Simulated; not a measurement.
AlRu: geometry relaxation (part 2 of 2)

Continued. System: AlRu (Pm-3m, 2 atoms in the cell). Method: DFT, PBE, PAW with the program's default frozen-core files, scalar-relativistic, no spin polarisation; cutoff 420 eV, 14×14×14 k-mesh, Fermi–Dirac smearing of 0.1 eV. The structure was built on a prototype by a generator; it need not be a known phase. Its volume is 0.82 times that of the source entry. It belongs to a series of runs on one base structure; here: CsCl relaxed under pressure, PAW files.

Geometry of the input (Å; fractional positions):
```
2.9339  0.0000  0.0000
0.0000  2.9339  0.0000
0.0000  0.0000  2.9339
Ru 0.0000  0.0000  0.0000
Al 0.5000  0.5000  0.5000
```

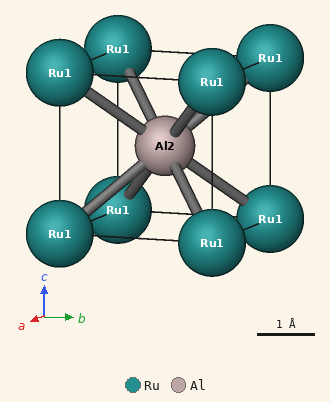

**Figure 1.** The geometry at step 2 of the log (ball-and-stick view of the cell of the calculation, seen slightly off an axis; atoms are numbered from 1 in the order of the input).

The program's output, continued:
```
SCF iter   1: F=—  HF=-6417.248163 eV  |F-HF|=—  |Δ(HF+E_count)|=         —  Δρ=1.91e-3  dr2=1.11e-3  ethr=5.41e-6  ⟨swp⟩=2.0  Hψ=10680  notcnv=0
preconditioner: auto → none  [metal: Δε(μ)=0.019 eV  Ē_g=9.761 eV  σ=0.100 eV  W_gap=0.05  n_scr=6 (ndim 8)  ℏωp=25.0 eV  f_vac=0.000  D(μ)=1.50/eV (n_scr^D=18)]
SCF iter   2: F=—  HF=-6417.247883 eV  |F-HF|=—  |Δ(HF+E_count)|=   2.80e-4  Δρ=7.12e-4  dr2=1.18e-4  ethr=5.41e-6  ⟨swp⟩=2.0  Hψ=2145  notcnv=0
SCF iter   3: F=—  HF=-6417.247912 eV  |F-HF|=—  |Δ(HF+E_count)|=   2.91e-5  Δρ=1.22e-4  dr2=3.59e-6  ethr=6.22e-7  ⟨swp⟩=2.0  Hψ=2151  notcnv=0
iter 4 did not close the SCF: its close was put off for the readings that it lacked (scf_convergence_deferred on its scf_iter line)
SCF iter   4: F=-6417.247911 eV  HF=-6417.247911 eV  |F-HF|=1.26e-8  |Δ(HF+E_count)|=   7.57e-7  Δρ=1.41e-5  dr2=1.02e-8  ethr=1.89e-8  ⟨swp⟩=2.5  Hψ=2263  notcnv=0
iter 5 did not close the SCF: its close was put off for the readings that it lacked (scf_convergence_deferred on its scf_iter line)
SCF iter   5: F=-6417.247911 eV  HF=-6417.247911 eV  |F-HF|=4.43e-10  |Δ(HF+E_count)|=   1.51e-8  Δρ=1.76e-6  dr2=5.01e-10  ethr=5.35e-11  ⟨swp⟩=2.3  Hψ=2675  notcnv=0
SCF iter   6: F=-6417.247911 eV  HF=-6417.247911 eV  |F-HF|=9.09e-13  |Δ(HF+E_count)|=  1.04e-10  Δρ=3.29e-7  dr2=3.60e-12  ethr=2.63e-12  ⟨swp⟩=4.2  Hψ=7854  notcnv=0
SCF 3 converged in 6 iterations: F = -6417.247911 eV  dr2 = 3.60e-12
relax step   3: F+E_penalty+E_count = -6417.24791140 eV  Δ(F+E_penalty+E_count) = -8.886e-2 eV  max|allowed force component| = 2.794e-31 eV/Å  Δτ_max = 0.0000 Å  P = +29.646 GPa  Ω = 24.211 Å³  energy of the carried Pulay correction = +5.037e-4 eV  (6 SCF iters, dr2 threshold 2.00e-7 eV, accepted)
Crystal: 2 atoms, lattice volume = 24.185 Å³
iter 1 solved again at ethr=2.31e-8 eV; its pass at ethr=3.10e-3 eV (dr2=4.38e-6 eV) is discarded
SCF iter   1: F=—  HF=-6417.243067 eV  |F-HF|=—  |Δ(HF+E_count)|=         —  Δρ=1.17e-4  dr2=4.29e-6  ethr=2.31e-8  ⟨swp⟩=2.2  Hψ=9965  notcnv=0
preconditioner: auto → none  [metal: Δε(μ)=0.007 eV  Ē_g=9.765 eV  σ=0.100 eV  W_gap=0.02  n_scr=6 (ndim 8)  ℏωp=25.0 eV  f_vac=0.000  D(μ)=1.49/eV (n_scr^D=18)]
SCF iter   2: F=—  HF=-6417.243139 eV  |F-HF|=—  |Δ(HF+E_count)|=   7.16e-5  Δρ=3.98e-5  dr2=3.34e-7  ethr=2.26e-8  ⟨swp⟩=2.3  Hψ=2293  notcnv=0
iter 3 did not close the SCF: its close was put off for the readings that it lacked (scf_convergence_deferred on its scf_iter line)
SCF iter   3: F=-6417.243139 eV  HF=-6417.243139 eV  |F-HF|=1.47e-8  |Δ(HF+E_count)|=   1.22e-7  Δρ=8.87e-6  dr2=1.87e-8  ethr=1.76e-9  ⟨swp⟩=1.7  Hψ=2007  notcnv=0
iter 4 did not close the SCF: its close was put off for the readings that it lacked (scf_convergence_deferred on its scf_iter line)
SCF iter   4: F=-6417.243139 eV  HF=-6417.243139 eV  |F-HF|=3.46e-11  |Δ(HF+E_count)|=   4.54e-9  Δρ=8.67e-7  dr2=5.17e-11  ethr=9.86e-11  ⟨swp⟩=2.5  Hψ=2272  notcnv=0
iter 5 did not close the SCF: its close was put off for the readings that it lacked (scf_convergence_deferred on its scf_iter line)
SCF iter   5: F=-6417.243139 eV  HF=-6417.243139 eV  |F-HF|=4.55e-12  |Δ(HF+E_count)|=  5.09e-11  Δρ=1.27e-7  dr2=1.40e-12  ethr=1.00e-12  ⟨swp⟩=2.2  Hψ=2040  notcnv=0
SCF iter   6: F=-6417.243139 eV  HF=-6417.243139 eV  |F-HF|=2.73e-12  |Δ(HF+E_count)|=  1.82e-12  Δρ=1.94e-8  dr2=2.16e-14  ethr=1.00e-12  ⟨swp⟩=3.4  Hψ=6207  notcnv=0
SCF 4 converged in 6 iterations: F = -6417.243139 eV  dr2 = 2.16e-14
relax step   4: F+E_penalty+E_count = -6417.24313852 eV  Δ(F+E_penalty+E_count) = +4.773e-3 eV  max|allowed force component| = 7.396e-32 eV/Å  Δτ_max = 0.0000 Å  P = +29.991 GPa  Ω = 24.185 Å³  energy of the carried Pulay correction = +5.164e-4 eV  (6 SCF iters, dr2 threshold 2.00e-7 eV, accepted)
Initial wavefunctions: pseudopotential atomic-orbital guess (no wavefunctions were taken with the density)
iter 1 solved again at ethr=9.16e-9 eV; its pass at ethr=3.10e-3 eV (dr2=1.74e-6 eV) is discarded
SCF iter   1: F=—  HF=-6417.242553 eV  |F-HF|=—  |Δ(HF+E_count)|=         —  Δρ=1.14e-4  dr2=5.03e-7  ethr=9.16e-9  ⟨swp⟩=3.1  Hψ=13531  notcnv=0
preconditioner: auto → none  [metal: Δε(μ)=0.008 eV  Ē_g=9.765 eV  σ=0.100 eV  W_gap=0.02  n_scr=6 (ndim 8)  ℏωp=25.0 eV  f_vac=0.000  D(μ)=1.49/eV (n_scr^D=18)]
SCF iter   2: F=—  HF=-6417.242625 eV  |F-HF|=—  |Δ(HF+E_count)|=   7.22e-5  Δρ=5.23e-5  dr2=8.97e-8  ethr=2.65e-9  ⟨swp⟩=2.7  Hψ=2958  notcnv=0
SCF iter   3: F=—  HF=-6417.242625 eV  |F-HF|=—  |Δ(HF+E_count)|=   7.64e-8  Δρ=6.27e-6  dr2=1.46e-9  ethr=4.72e-10  ⟨swp⟩=2.6  Hψ=2813  notcnv=0
SCF iter   4: F=—  HF=-6417.242625 eV  |F-HF|=—  |Δ(HF+E_count)|=   2.31e-9  Δρ=8.42e-7  dr2=5.48e-11  ethr=7.67e-12  ⟨swp⟩=2.7  Hψ=2758  notcnv=0
iter 5 did not close the SCF: its close was put off for the readings that it lacked (scf_convergence_deferred on its scf_iter line)
SCF iter   5: F=-6417.242625 eV  HF=-6417.242625 eV  |F-HF|=0.00e0  |Δ(HF+E_count)|=  5.37e-11  Δρ=1.86e-7  dr2=3.35e-12  ethr=1.00e-12  ⟨swp⟩=1.0  Hψ=1701  notcnv=0
SCF iter   6: F=-6417.242625 eV  HF=-6417.242625 eV  |F-HF|=1.82e-12  |Δ(HF+E_count)|=  1.82e-12  Δρ=1.48e-8  dr2=7.55e-14  ethr=1.00e-12  ⟨swp⟩=3.6  Hψ=6388  notcnv=0
SCF 5 converged in 6 iterations: F = -6417.242625 eV  dr2 = 7.55e-14
relax step   5: F+E_penalty+E_count = -6417.24262515 eV  Δ(F+E_penalty+E_count) = +5.134e-4 eV  max|allowed force component| = 5.752e-32 eV/Å  Δτ_max = 0.0000 Å  P = +29.993 GPa  Ω = 24.185 Å³  stress off target by 7.40e-3 GPa  SCF on the basis re-selected at this cell (its energy is not comparable with the rows above)  (6 SCF iters)
basis re-selected at this cell: Δ(F+E_penalty+E_count) = +5.134e-4 eV, ΔP = +0.001 GPa vs the last step (what re-selecting the basis moved, of the pressure what is left beyond the Pulay correction that the steps carried, after the strain that the cell walked since its last selection, with what the two solves' SCF thresholds leave and, on support functions, any second-order correction that the steps lacked; it is no measure of the basis error at this ecutwfc). This SCF's stress stands 7.40e-3 GPa from its target on what of the cell is left free (relax.cell.stress_tol is 3.00e-2 GPa) and its largest allowed force component is 5.75e-32 eV/Å (relax.f_tol is 5.00e-3 eV/Å): within both
SCF converged after 6 iterations
Free energy (F): -6417.242625 eV
Harris-Foulkes:  -6417.242625 eV  (|F-HF|=1.82e-12)
Internal energy: -6417.194581 eV  (E = F + TS)
E sigma→0 (E₀):  -6417.218603 eV
Entropy (-TS):   -0.048044 eV (-24.022 meV/atom)
Fermi energy:    18.209435 eV
--- Per-component energies (eV) ---
  E_band       = -84.083911
  E_kinetic    = 549.422056
  E_local      = -1700.726551  (includes V_loc(G=0)·N_el)
  E_nonlocal   = 355.634194
  E_hartree    = 606.491597
  E_xc         = -234.555265
  E_vxc        = -273.814370  (∫ρ·V_xc dr)
  E_paw        = -3929.866296  (= ΣΔE_a)
  E_vpaw       = -227.582225  (= ΣTr[D̂ρ^β])
  E_aug_tail   = -0.000196  (compensation charges beyond the density's cutoff)
  E_ewald      = -2063.594120
  E_smearing   = -0.048044  (= −TS)
  E_closure    = 0.000000  (closes the sum)
  Σ components = -6417.242625   (vs F -6417.242625, Δ=0.00e0)
--- Forces (eV/Å), atoms counted from 1 ---
  atom   1  Ru    -0.00000000     0.00000000    -0.00000000
  atom   2  Al    -0.00000000     0.00000000    -0.00000000
  max |Σ_I F_I| component: 2.47e-31 eV/Å
--- Stress (GPa, compression-positive) ---
       29.992602       0.000000       0.000000
        0.000000      29.992602      -0.000000
        0.000000      -0.000000      29.992602
  P = ⅓ Tr σ = 29.9926 GPa (299.926 kbar)
--- Band table (eV; the first three rows and the last of 120) ---
  k-point 0: bands = ["-53.6417", "-23.5831", "-23.5831", "-23.5831", "7.9358", "14.0390", "14.0390", "18.4094", "18.4094", "18.4094", "24.7968", "24.7968", "24.7968", "29.7378"]
  k-point 1: bands = ["-53.6404", "-23.5985", "-23.5818", "-23.5818", "8.0430", "14.0785", "14.0854", "18.2663", "18.2663", "18.4239", "24.3015", "25.0139", "25.0139", "29.4554"]
  k-point 2: bands = ["-53.6369", "-23.6416", "-23.5782", "-23.5782", "8.3585", "14.1923", "14.1964", "17.9031", "17.9031", "18.4647", "23.2487", "25.5982", "25.5982", "28.7368"]
  k-point 119: bands = ["-53.5679", "-23.8142", "-23.8142", "-23.8142", "12.9630", "12.9630", "12.9630", "20.1168", "20.1168", "21.4217", "22.5989", "22.5989", "22.5989", "27.7331"]
--- Relaxed structure (4 steps of the walk, 4 accepted, 1 SCFs on fresh bases) ---
  F+E_penalty+E_count = -6417.24262515 eV   max|allowed force component| = 5.752e-32 eV/Å   (the final SCF, on the basis selected at the relaxed cell)
  cell:  # Å, volume = 24.1853 Å³
    - [2.891903378278026, 1.0592614694129795e-33, -6.740754805355324e-34]
    - [8.024708101613482e-34, 2.891903378278026, -7.924399250343314e-35]
    - [-5.777789833161707e-34, -7.924399250343314e-35, 2.891903378278026]
  atoms:
    - { symbol: Ru, position: [1.6411141745619592e-34, 1.709493931835311e-36, -8.205570872809843e-36] }
    - { symbol: Al, position: [0.5, 0.5, 0.5] }
```

File rho_z.tsv:
```
# z_ang	rho[e/angstrom^3]
# format = dft-planar-average/11
# lattice	2.891903378	0.000000000	-0.000000000
# lattice	0.000000000	2.891903378	-0.000000000
# lattice	-0.000000000	-0.000000000	2.891903378
# sites	2
# site	44	0.000000000	0.000000000	-0.000000000
# site	13	1.445951689	1.445951689	1.445951689
0.000000	1.725721e0
0.144595	1.663633e0
0.289190	1.465575e0
0.433786	1.151654e0
0.578381	8.155811e-1
0.722976	5.524406e-1
0.867571	3.941452e-1
1.012166	3.126403e-1
1.156761	2.693455e-1
1.301357	2.476396e-1
1.445952	2.409992e-1
1.590547	2.476396e-1
1.735142	2.693455e-1
1.879737	3.126403e-1
2.024332	3.941452e-1
2.168928	5.524406e-1
2.313523	8.155811e-1
2.458118	1.151654e0
2.602713	1.465575e0
2.747308	1.663633e0
```

File v_z.tsv:
```
# z_ang	v_es[eV]	v_tot[eV]
# format = dft-planar-average/11
# xc	pbe
# density_cutoff_ev	1680
# datasets	Ru=:simpson_from_first_knot:soft	Al=:simpson_from_first_knot:soft
# lattice	2.891903378	0.000000000	-0.000000000
# lattice	0.000000000	2.891903378	-0.000000000
# lattice	-0.000000000	-0.000000000	2.891903378
# sites	2
# site	44	0.000000000	0.000000000	-0.000000000
# site	13	1.445951689	1.445951689	1.445951689
0.000000	-2.775177e0	-1.773116e1
0.144595	-1.896722e0	-1.676014e1
0.289190	4.867684e-1	-1.407648e1
0.433786	3.728705e0	-1.028010e1
0.578381	6.972412e0	-6.273230e0
0.722976	9.519047e0	-2.824854e0
0.867571	1.110458e1	-5.540114e-1
1.012166	1.192425e1	4.513709e-1
1.156761	1.244308e1	8.768790e-1
1.301357	1.279113e1	1.116669e0
1.445952	1.290588e1	1.202314e0
1.590547	1.279113e1	1.116669e0
1.735142	1.244308e1	8.768790e-1
1.879737	1.192425e1	4.513709e-1
2.024332	1.110458e1	-5.540114e-1
2.168928	9.519047e0	-2.824854e0
2.313523	6.972412e0	-6.273230e0
2.458118	3.728705e0	-1.028010e1
2.602713	4.867684e-1	-1.407648e1
2.747308	-1.896722e0	-1.676014e1
```

Trajectory as extended XYZ (Å, eV, eV/Å), 5 frames, from step=1 to step=5:
```
2
Lattice="2.9339 0.0000 0.0000 0.0000 2.9339 0.0000 0.0000 0.0000 2.9339" Properties=species:S:1:pos:R:3:forces:R:3 step=1 energy=-6417.39788 pressure_GPa=17.04
Ru    0.0000    0.0000    0.0000    0.0000   0.0000   0.0000
Al    1.4669    1.4669    1.4669    0.0000   0.0000   0.0000
2
Lattice="2.8754 0.0000 0.0000 0.0000 2.8754 0.0000 0.0000 0.0000 2.8754" Properties=species:S:1:pos:R:3:forces:R:3 step=2 energy=-6417.15905 pressure_GPa=35.77
Ru    0.0000    0.0000    0.0000    0.0000   0.0000   0.0000
Al    1.4377    1.4377    1.4377    0.0000   0.0000   0.0000
2
Lattice="2.8929 0.0000 0.0000 0.0000 2.8929 0.0000 0.0000 0.0000 2.8929" Properties=species:S:1:pos:R:3:forces:R:3 step=3 energy=-6417.24791 pressure_GPa=29.65
Ru    0.0000    0.0000    0.0000    0.0000   0.0000   0.0000
Al    1.4465    1.4465    1.4465    0.0000   0.0000   0.0000
2
Lattice="2.8919 0.0000 0.0000 0.0000 2.8919 0.0000 0.0000 0.0000 2.8919" Properties=species:S:1:pos:R:3:forces:R:3 step=4 energy=-6417.24314 pressure_GPa=29.99
Ru    0.0000    0.0000    0.0000    0.0000   0.0000   0.0000
Al    1.4460    1.4460    1.4460    0.0000   0.0000   0.0000
2
Lattice="2.8919 0.0000 0.0000 0.0000 2.8919 0.0000 0.0000 0.0000 2.8919" Properties=species:S:1:pos:R:3:forces:R:3 step=5 energy=-6417.24262 pressure_GPa=29.99
Ru    0.0000    0.0000    0.0000    0.0000   0.0000   0.0000
Al    1.4460    1.4460    1.4460    0.0000   0.0000   0.0000
```

Results in brief:

| quantity | value |
| --- | --- |
| outcome | converged |
| space group (tolerance 0.01 Å) | Pm-3m (221) |
| electrons treated | 19 |
| free energy | −6417.2426 eV |
| Fermi energy | 18.209 eV |
| pressure | 29.99 GPa |
| final volume | 24.19 Å³ |
| largest force (length of the vector) at the end | under 0.001 eV/Å |
| final cell | a = 2.892 Å, b = 2.892 Å, c = 2.892 Å, α = 90.00°, β = 90.00°, γ = 90.00° |
| hardware | 1 thread of Intel Xeon (Granite Rapids), 64 GiB of memory available, shared host |
| wall time | 6.5 s |
| peak memory | 0.36 GiB |

Notes:

The cell was relaxed to the target pressure of the input; what is minimised is then the enthalpy E + pV.
